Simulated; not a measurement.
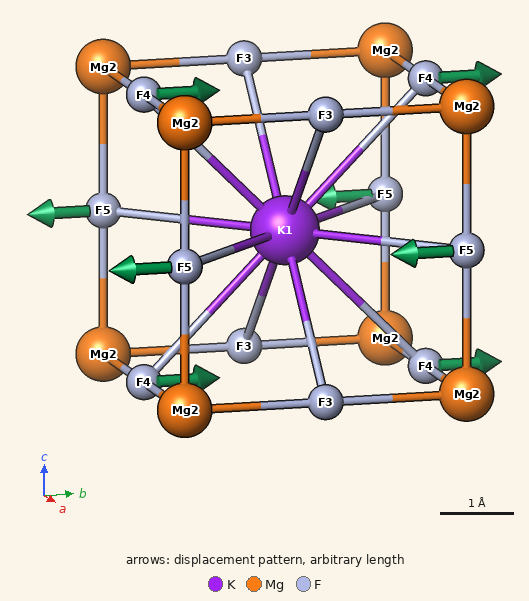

One vibrational mode of a crystal of KMgF3 (a generated structure) at the zone centre. Displacements are drawn as green arrows; their common scale and sign are arbitrary. A ball-and-stick model of the cell of the calculation, seen slightly off an axis.

Level of theory: DFT PBE, scalar-relativistic, plane waves, PAW. (plane-wave cutoff 420 eV; k-point mesh 6 × 6 × 6; occupations fixed; no spin polarisation)

Frequencies are those without the non-analytic (LO–TO) term.

**Give the symmetry, activity and frequency of this mode.**

This is the T₂u mode (triply degenerate; one member of the set is drawn) at 5.42 THz, optical level 2 of 4, counted from below, silent by symmetry (neither infrared- nor Raman-active). The K and Mg atoms stay at rest; atoms of one kind move against one another, with no net shift of their sublattice.

The PBE phonon run behind this took 8.4 min on one thread of Arm Neoverse N1, with a peak memory of 0.79 GiB. The host was shared, so the time is rough. The program was a development build.
